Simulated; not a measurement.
## Ta(110) / 1 layer W(110) / Ta(110): resistance against film thickness

Wanted: interface resistance and thickness dependence for Ta(110) / 1 layer W(110) / Ta(110).

Calculated with an electronic-structure code; plane-wave DFT, LDA, PAW files; ballistic transport by layer matching (Landauer), zero bias; PAW set soft_1.

**1. Starting point**

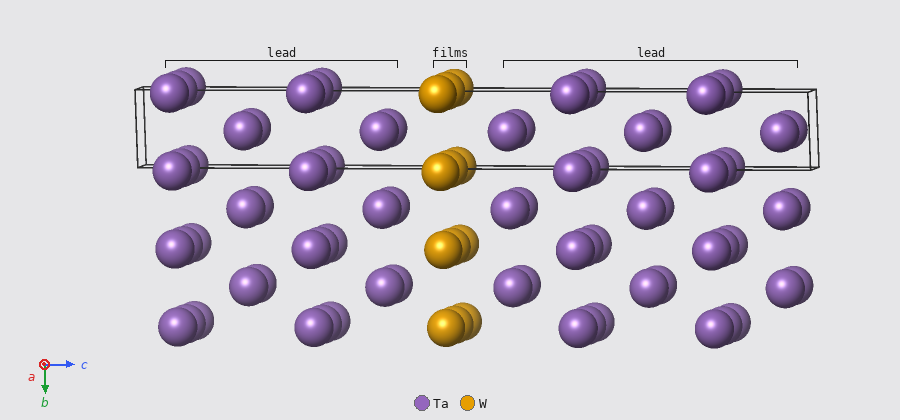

The starting structure, seen from the side, with the c axis across the page (tantalum purple, tungsten orange). 2×3×1 cells are drawn. Some periodic images of atoms are drawn too.

The cell holds 10 atoms: 9 Ta and 1 W. Its edges and angles: a = 2.860 Å, b = 2.860 Å, c = 23.072 Å, α = 90.0°, β = 90.0°, γ = 109.5°. It derives from Ta and W. Regions: lead, 9 atoms (9 Ta); films, 1 atom (1 W). The structure is stacked along c, and the current runs across the ab planes.

**2. With 1 layer**

The film is laid into the lead at the lead's in-plane lattice, and the cell closes on the lead's own image. The mesh across the current, 26×26, is finer than the density's, because channels open and close sharply across the zone. Energies from -1 to 1 eV in steps of 0.036 eV cover the slope of the Fermi function at 300 K, so the program can form a conductance.

Input file input.yaml:

```yaml
crystal:
  lattice:
    - [1.65128, -2.3352625713, 0.0]
    - [1.65128, 2.3352625713, 0.0]
    - [0.0, 0.0, 23.0724130755]
  atoms:
    - { symbol: Ta, position: [0.0, 0.0, 0.0506072461] }
    - { symbol: Ta, position: [0.5, 0.5, 0.1518217382] }
    - { symbol: Ta, position: [0.0, 0.0, 0.2530362303] }
    - { symbol: Ta, position: [0.5, 0.5, 0.3542507224] }
    - { symbol: W, position: [0.0, 0.0, 0.4493927539] }
    - { symbol: Ta, position: [0.5, 0.5, 0.5445347855] }
    - { symbol: Ta, position: [0.0, 0.0, 0.6457492776] }
    - { symbol: Ta, position: [0.5, 0.5, 0.7469637697] }
    - { symbol: Ta, position: [0.0, 0.0, 0.8481782618] }
    - { symbol: Ta, position: [0.5, 0.5, 0.9493927539] }
kpoints:
  mp_grid: { grid: [14, 14, 2] }
hamiltonian:
  xc: lda
  pseudopotentials: { kind: paw, paw: { folder: soft_1 }, xc_functional: pbe }
scf:
  occupations: { method: fermi_dirac, width: 0.1 }
output:
  transmission: { leads: [[0, 1]], kmesh: [26, 26], e_range: [-1.0, 1.0], de: 0.036 }
  write_potential: true
  write_density: true
  volumetric_format: npy
  elf: true
```

The run is started by

```
$ dft run input.yaml --threads 4 --pin off --max-ram 8192MiB --backend cpu --events-out ev --progress --plain --runs-dir out
```

Numbers of over 12 decimals in the logs are rounded to 6 here.

What it wrote:

```text
Engine: dft, aarch64-unknown-linux-gnu
Pseudopotentials: kind: paw
Pseudopotential: Ta, paw, valence charge 13, recommended cutoff 420 eV (normal), soft_1/Ta.paw
Pseudopotential: W, paw, valence charge 14, recommended cutoff 420 eV (normal), soft_1/W.paw
Functional definition: SPW92
  exchange = slater_x
  correlation = pw_c
Crystal: 10 atoms, lattice volume = 177.942 Å³
Basis set: ecut = 420 eV, 3475 PW (Γ)
Bands: 79, of which v1, the nominal top of the filled ones, is band 66 counted from 1 (65 counted from 0)
Symmetry: 8 space group operations
Space group: Cmmm (ITA 65), of the structure as read, at distance tolerance 5.6e-5 Å
k-points: 114 of 392
Non-local potential: Ta, projectors of the file, l = 0: 3, l = 1: 2, l = 2: 2, l = 3: 1
Non-local potential: W, projectors of the file, l = 0: 3, l = 1: 2, l = 2: 2, l = 3: 1
PAW form: soft (Blöchl's): semilocal exchange-correlation on the pseudo side does not see the compensation charge
PAW frozen core: Ta, regenerated for the run's functional, and the local potential with it (the file was generated under x = pbe(κ = 0.804, μ = 0.219515), c = pbe(β = 0.066725))
PAW frozen core: W, regenerated for the run's functional, and the local potential with it (the file was generated under x = pbe(κ = 0.804, μ = 0.219515), c = pbe(β = 0.066725))
PAW one-centre angular grid: Ta, 590 points (default); XC on 64 Gauss nodes
PAW one-centre angular grid: W, 590 points (default); XC on 64 Gauss nodes
Initial density: superposition of atomic densities (chi_scale 0.1, normalization cell, long waves of neutral atoms (reshape's long-wave potential 9.95 eV rms, cloud 3.32 Å wide))
Initial wavefunctions: pseudopotential atomic-orbital guess
Functional: x = slater, c = lda
SCF iter   1: F=—  HF=-97300.917852 eV  |F-HF|=—  |Δ(HF+E_count)|=         —  Δρ=1.22e-1  dr2=8.23e2  ethr=3.10e-3  ⟨swp⟩=5.9  Hψ=35529  notcnv=0
preconditioner: auto → Kerker (q_TF=auto, 2.593 Å⁻¹)  [metal: Δε(μ)=0.002 eV  Ē_g=4.743 eV  σ=0.100 eV  W_gap=0.00  n_scr=54 (ndim 8)  ℏωp=19.9 eV  f_vac=0.000  D(μ)=6.48/eV (n_scr^D=46)]
SCF iter   2: F=—  HF=-97282.615034 eV  |F-HF|=—  |Δ(HF+E_count)|=    1.83e1  Δρ=3.87e-2  dr2=2.82e1  ethr=3.10e-3  ⟨swp⟩=6.2  Hψ=31149  notcnv=0  defer=68
SCF iter   3: F=—  HF=-97281.266390 eV  |F-HF|=—  |Δ(HF+E_count)|=    1.35e0  Δρ=1.65e-2  dr2=3.42e0  ethr=3.10e-3  ⟨swp⟩=4.9  Hψ=20079  notcnv=0  defer=130
SCF iter   4: F=—  HF=-97281.042641 eV  |F-HF|=—  |Δ(HF+E_count)|=   2.24e-1  Δρ=3.95e-3  dr2=1.63e-1  ethr=2.61e-3  ⟨swp⟩=2.2  Hψ=10289  notcnv=0  defer=132
SCF iter   5: F=—  HF=-97281.028023 eV  |F-HF|=—  |Δ(HF+E_count)|=   1.46e-2  Δρ=8.50e-4  dr2=7.00e-3  ethr=1.24e-4  ⟨swp⟩=2.0  Hψ=9949  notcnv=0  defer=131
SCF iter   6: F=—  HF=-97281.027878 eV  |F-HF|=—  |Δ(HF+E_count)|=   1.45e-4  Δρ=2.63e-4  dr2=5.59e-4  ethr=5.35e-6  ⟨swp⟩=2.1  Hψ=10792  notcnv=0  defer=127
SCF iter   7: F=—  HF=-97281.027841 eV  |F-HF|=—  |Δ(HF+E_count)|=   3.72e-5  Δρ=4.49e-5  dr2=1.24e-5  ethr=4.26e-7  ⟨swp⟩=2.0  Hψ=10325  notcnv=0  defer=126
SCF iter   8: F=—  HF=-97281.027831 eV  |F-HF|=—  |Δ(HF+E_count)|=   9.63e-6  Δρ=7.59e-6  dr2=4.61e-7  ethr=9.50e-9  ⟨swp⟩=2.0  Hψ=12115  notcnv=0  defer=126
SCF iter   9: F=-97281.027831 eV  HF=-97281.027831 eV  |F-HF|=8.34e-9  |Δ(HF+E_count)|=   2.24e-8  Δρ=1.21e-6  dr2=9.12e-9  ethr=7.63e-11  ⟨swp⟩=13.4  Hψ=31535  notcnv=0
SCF 1 converged in 9 iterations: F = -97281.027831 eV  dr2 = 9.12e-9
  greatest PAW one-centre occupation: 0.999 electrons in one spin orbital (limit 2), on the W atom at site 4 (counted from 0), in its partial waves of l = 0
transmission: 696 of 6954 steps passed
transmission: 1391 of 6954 steps passed
[...]
transmission: 6954 of 6954 steps passed
SCF converged after 9 iterations
Free energy (F): -97281.027831 eV
Harris-Foulkes:  -97281.027831 eV  (|F-HF|=8.34e-9)
Internal energy: -97280.641619 eV  (E = F + TS)
E sigma→0 (E₀):  -97280.834725 eV
Entropy (-TS):   -0.386212 eV (-38.621 meV/atom)
Fermi energy:    18.455662 eV
--- Per-component energies (eV) ---
  E_band       = -1080.633628
  E_kinetic    = 3966.472200
  E_local      = -5768.835292  (includes V_loc(G=0)·N_el)
  E_nonlocal   = -73.042705
  E_hartree    = 2133.792984
  E_xc         = -3132.183977
  E_vxc        = -2337.720885  (∫ρ·V_xc dr)
  E_paw        = -80843.300876  (= ΣΔE_a)
  E_vpaw       = -1135.094883  (= ΣTr[D̂ρ^β])
  E_aug_tail   = 0.001059  (compensation charges beyond the density's cutoff)
  E_ewald      = -13566.159235
  E_core_change = 2.614223  (= ΣΔE_core)
  E_smearing   = -0.386212  (= −TS)
  E_closure    = -0.000000  (closes the sum)
  Σ components = -97281.027831   (vs F -97281.027831, Δ=0.00e0)
--- Band table (eV; the first three rows and the last of 114) ---
  k-point 0: bands = [... 62 lower, 18.7749, 18.8047, 18.8455, 19.0321, 19.0861, 19.1049, 19.1562, 19.3236, ... 9 higher]
  k-point 1: bands = [... 62 lower, 18.6821, 18.7151, 18.8711, 18.9712, 19.0011, 19.0519, 19.1085, 19.2350, ... 9 higher]
  k-point 2: bands = [... 62 lower, 18.6750, 18.8036, 18.8093, 18.9094, 18.9572, 18.9917, 19.0907, 19.2375, ... 9 higher]
  k-point 113: bands = [... 62 lower, 19.3819, 19.4868, 19.6529, 19.7941, 19.9271, 20.1665, 20.5715, 20.6258, ... 9 higher]
--- Transmission ---
  basis      : 67 plane waves across, 38 finite elements along
  points     : 183, standing for a mesh of 26 x 26
  filling    : by the input's occupations and mesh, since the crystals that have channels conduct as metals do. If one of these is a semiconductor, that mesh has misplaced its level
  energies   : 56 from -1.000000 to 0.980000 eV about the Fermi level, 0.036000 eV apart; the leads are filled to 0.000000 eV, and channels, transmission and decay are at 0.008000 eV
  crystal 0  : Ta1, at the sites [0, 1], period 2.3353 Å, over 21.02 Å; its Hamiltonian steps by up to 2.6 meV
    offset         : up to 0.0000 Å between an atom of the period and one for which it stands
    filled         : 22.5 meV over the level at which it is neutral
    channels       : 1.761834e0 a spin
    conductance    : 1.7601e15 S/m² at 300 K; may be off by some 0.0 % by where its bands' edges are placed, 5.2 % from the k-mesh, 1.5 % from the distance to neutral
    slowest decay  : 0.0144 /Å at (0.2692, 0.0769)
  junction   : crystal 0 to crystal 0, -0.70 to 20.04 Å
    transmission   : 1.301859e0 a spin
    conductance    : 1.3055e15 S/m² at 300 K (1.2567e15 on every other point, 1.3036e15 on every other energy)
    error estimate : 0.1 % from the energy spacing and 0.4 % from band edges of the leads and from resonances (wavevectors taken as independent; lower de), 4.2 % from the k-mesh, 0.6 % from the steps of its leads' Hamiltonians or their offsets (lay more layers), 1.2 % from the distance to neutral
    resistance     : 1.9786e-4 Ω µm² beyond half of each lead's own
```

The job ended after 4.9 min (4 threads of Arm Neoverse V1, shared host; peak memory 1.3 GiB; 16 min of CPU time).

Numbers from this step:

```yaml
free_energy: -97281.0278 eV
energy_at_zero_smearing: -97280.8347 eV
fermi_energy: 18.46 eV
cell_area: 7.712 Å²
step_of_the_lead_s_potential: 2.6 meV
ballistic_conductance_of_the_lead: 1.76e15 S/m²
estimated_errors_of_the_lead_s_conductance: 0, 5.2, 1.5 % (band edges, k-mesh, distance from neutral)
lead_conductance_per_cell: 1.752 G₀
conductance_of_the_junction: 1.31e15 S/m²
junction_conductance_per_cell: 1.299 G₀
estimated_errors_of_the_junction_s_conductance: 0.1, 0.4, 4.2, 0.6, 1.2 % (energy step, band edges, k-mesh, leads' steps, distance from neutral)
area_resistance_that_the_stack_adds_contact_term_taken_off_spin_by_spin: 0.1979 fΩ m²
```

Per spin. Transmission, zone mean against energy, zero at the Fermi level:

```tsv
energy (eV)	transmission, zone mean
-1.000	0.988
-0.784	1.03
-0.604	1.05
-0.388	1.29
-0.280	1.45
-0.208	1.40
0.008	1.30
0.188	1.14
0.404	0.964
0.584	0.728
0.800	0.602
```

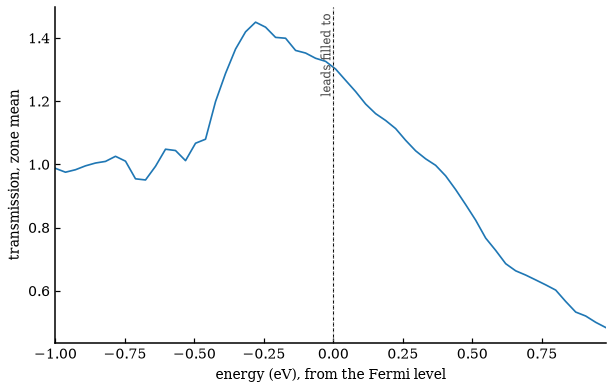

Transmission, zone mean, plotted against energy.

Per spin. Open channels, zone mean, lead against energy, zero at the Fermi level:

```tsv
energy (eV)	open channels, zone mean, lead
-1.000	1.39
-0.892	1.45
-0.784	1.50
-0.712	1.36
-0.604	1.55
-0.496	1.57
-0.388	1.87
-0.316	2.17
-0.208	2.01
-0.100	1.87
0.008	1.76
0.116	1.57
0.188	1.50
0.296	1.35
0.404	1.31
0.512	1.05
0.584	0.889
0.692	0.790
0.800	0.746
0.908	0.645
```

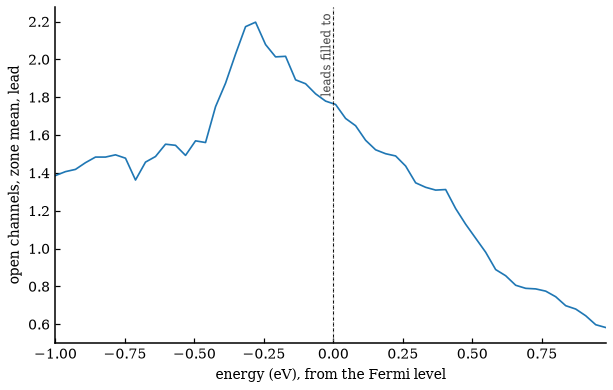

Open channels, zone mean, lead against energy.

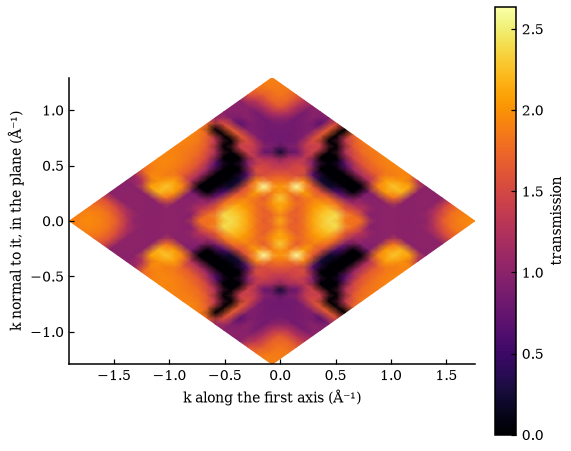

Transmission over k1 and k2. At 0.0080 eV from the Fermi level.

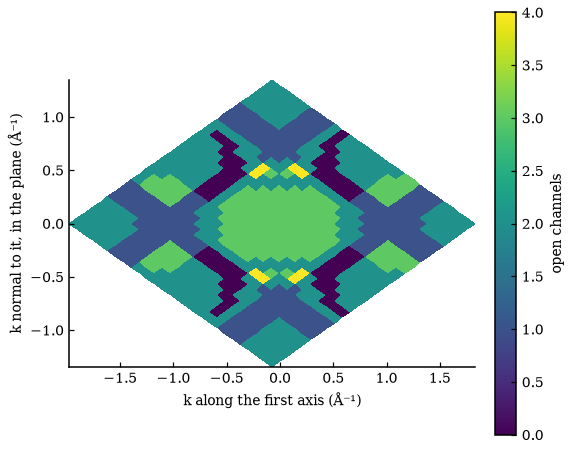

Open channels over k1 and k2. At 0.0080 eV from the Fermi level.

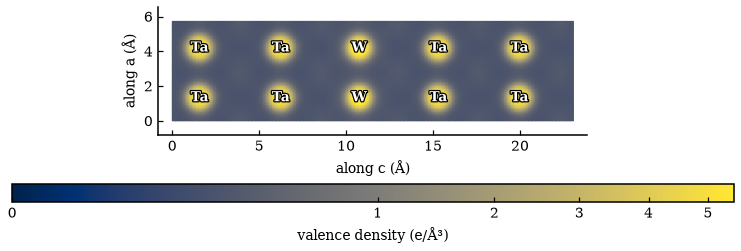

Valence density in the ca plane at fractional y = 0.000, with atoms of Ta and W within 0.2 Å of it. It is the smooth field of the valence electrons, not physical close to the nuclei. The map starts off the cell's origin, so that atoms lie inside it. The colour scale is stretched toward low values.

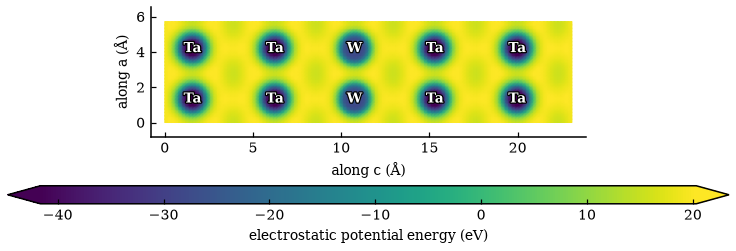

Electrostatic potential energy in the ca plane at fractional y = 0.000, with atoms of Ta and W within 0.2 Å of it. With pseudopotentials it is smooth inside the atoms' cores, unlike the true potential. The map starts off the cell's origin, so that atoms lie inside it.

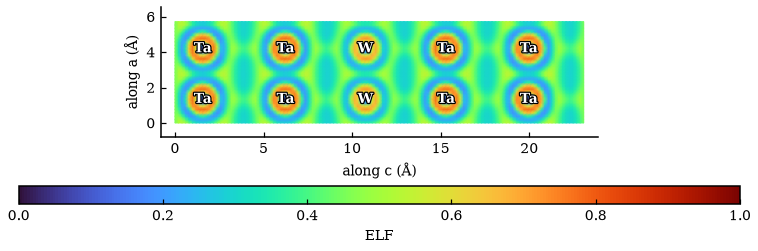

ELF in the ca plane at fractional y = 0.000, with atoms of Ta and W within 0.2 Å of it. It is the smooth field of the valence electrons, not physical close to the nuclei. The map starts off the cell's origin, so that atoms lie inside it.

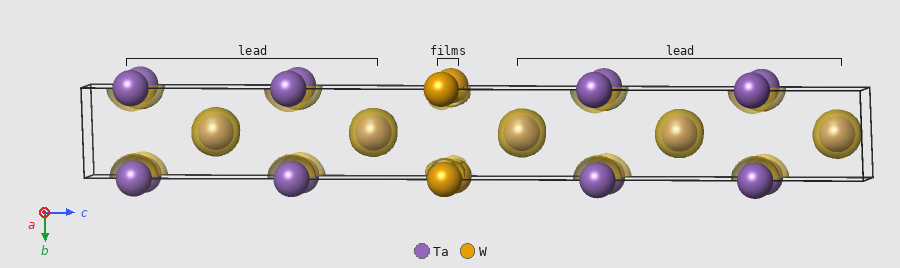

Surface of ELF = 0.69.

The lead's potential steps by 2.6 meV from period to period, small in itself. The program estimates the junction's conductance to 4.2 % from the k-mesh, 1.2 % from the leads' distance from neutral and 0.6 % from their steps.

By hand: 1/G − 1/G_lead = 1/1.306 − 1/1.760 = 0.198 fΩ m² with G in 10¹⁵ S/m².

**3. With 3 layers, k-mesh 14×14×1, film layers 3**

The stack now holds 3 film layers; the k-mesh follows the cell, and the energies span -0.27 to 0.27 eV.

System of this step: Ta(110) / 3 layers W(110) / Ta(110). The cell holds 12 atoms: 9 Ta and 3 W. Its edges and angles: a = 2.860 Å, b = 2.860 Å, c = 27.183 Å, α = 90.0°, β = 90.0°, γ = 109.5°. It derives from Ta and W. Regions: lead, 9 atoms (9 Ta); films, 3 atoms (3 W). The structure is stacked along c, and the current runs across the ab planes.

Input file input.yaml:

```yaml
crystal:
  lattice:
    - [1.65128, -2.3352625713, 0.0]
    - [1.65128, 2.3352625713, 0.0]
    - [0.0, 0.0, 27.1825129436]
  atoms:
    - { symbol: Ta, position: [0.0, 0.0, 0.042955237] }
    - { symbol: Ta, position: [0.5, 0.5, 0.128865711] }
    - { symbol: Ta, position: [0.0, 0.0, 0.214776185] }
    - { symbol: Ta, position: [0.5, 0.5, 0.300686659] }
    - { symbol: W, position: [0.0, 0.0, 0.3814428516] }
    - { symbol: W, position: [0.5, 0.5, 0.457044763] }
    - { symbol: W, position: [0.0, 0.0, 0.5326466744] }
    - { symbol: Ta, position: [0.5, 0.5, 0.613402867] }
    - { symbol: Ta, position: [0.0, 0.0, 0.699313341] }
    - { symbol: Ta, position: [0.5, 0.5, 0.785223815] }
    - { symbol: Ta, position: [0.0, 0.0, 0.871134289] }
    - { symbol: Ta, position: [0.5, 0.5, 0.957044763] }
kpoints:
  mp_grid: { grid: [14, 14, 1] }
hamiltonian:
  xc: lda
  pseudopotentials: { kind: paw, paw: { folder: soft_1 }, xc_functional: pbe }
scf:
  occupations: { method: fermi_dirac, width: 0.1 }
output:
  transmission:
    leads: [[0, 1]]
    kmesh: [26, 26]
    e_range: [-0.27, 0.27]
    de: 0.036
  write_potential: true
  write_density: true
  volumetric_format: npy
```

What it wrote:

```text
[...]
Crystal: 12 atoms, lattice volume = 209.641 Å³
Basis set: ecut = 420 eV, 4117 PW (Γ)
Bands: 96, of which v1, the nominal top of the filled ones, is band 80 counted from 1 (79 counted from 0)
Symmetry: 8 space group operations
[...]
k-points: 57 of 196
[...]
--- Transmission ---
  basis      : 67 plane waves across, 44 finite elements along
  points     : 183, standing for a mesh of 26 x 26
[...]
filled         : 18.7 meV over the level at which it is neutral
    channels       : 1.750000e0 a spin
[...]
slowest decay  : 0.0313 /Å at (0.2692, 0.0769)
  junction   : crystal 0 to crystal 0, -0.70 to 24.15 Å
    transmission   : 8.666138e-1 a spin
[...]
resistance     : 5.7237e-4 Ω µm² beyond half of each lead's own
[key lines of the parts left out:]
SCF converged after 10 iterations
Free energy (F): -117542.295981 eV
Fermi energy:    18.982074 eV
```

Run time: 2.4 min. Hardware: 4 threads; peak memory 1.2 GiB.

Numbers from this step:

```yaml
free_energy: -117542.2960 eV
energy_at_zero_smearing: -117542.1046 eV
fermi_energy: 18.98 eV
step_of_the_lead_s_potential: 3 meV
estimated_errors_of_the_lead_s_conductance: 0, 5.1, 1.3 % (band edges, k-mesh, distance from neutral)
lead_conductance_per_cell: 1.756 G₀
conductance_of_the_junction: 8.78e14 S/m²
junction_conductance_per_cell: 0.8738 G₀
estimated_errors_of_the_junction_s_conductance: 0, 0.1, 4.5, 0.7, 1.2 % (energy step, band edges, k-mesh, leads' steps, distance from neutral)
area_resistance_that_the_stack_adds_contact_term_taken_off_spin_by_spin: 0.5724 fΩ m²
```

Per spin. Transmission, zone mean against energy, zero at the Fermi level:

```tsv
energy (eV)	transmission, zone mean
-0.270	0.973
-0.234	0.964
-0.198	0.957
-0.162	0.948
-0.126	0.939
-0.090	0.926
-0.054	0.902
-0.018	0.883
0.018	0.867
0.054	0.842
0.090	0.820
0.126	0.801
0.162	0.775
0.198	0.753
0.234	0.741
0.270	0.719
```

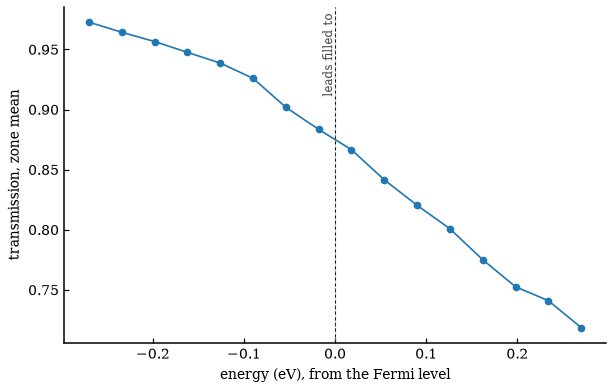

Transmission, zone mean against energy.

The conductance of the junction is 8.8e14 S/m², 33 % under the 1.3e15 S/m² of the last finished run.

(Part 1 of 2 ends here.)

[Logs are printed without paths, hosts, clocks, repeated set-up lines and the standing remarks that a program may print on its own settings, such as how far it seeks lower states.]

[Hosts, paths, dates, database ids (printed as entryN), source tags and the programs' standing remarks are cut or masked in the printed files.]
